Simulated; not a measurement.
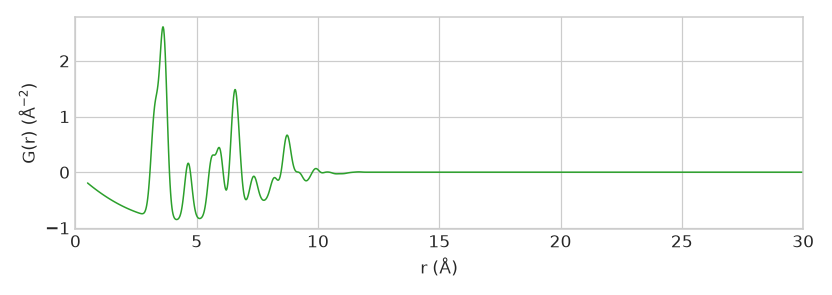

Computed X-ray G(r), with each pair weighted by the product of the atomic numbers (X-ray weights at Q = 0) and a uniform peak width σ = 0.15 Å, for spherical particles of Tl with the bulk structure: the bulk G(r) is multiplied by the envelope of a sphere of diameter D, 1 − 3r/2D + r³/2D³, with no surface relaxation. The number density is 0.0329 atoms per Å³. Basis of the simulation: coordinates from a relaxation with DFT r2SCAN, scalar-relativistic, plane waves, PAW; the starting structure was generated, so it need not be a known form of this composition.

Question: Estimate the particle diameter.

Answer: About 12 Å (1.2 nm): the signal vanishes at r = D, fading from view somewhat earlier.

Question: Roughly how many atoms does one particle hold?

Answer: About 30 (number density 0.0329 Å⁻³ times πD³/6).

The r2SCAN cell relaxation behind this (3 atoms in its input) took 2.1 min on one thread (processor not recorded). The program was a development build.
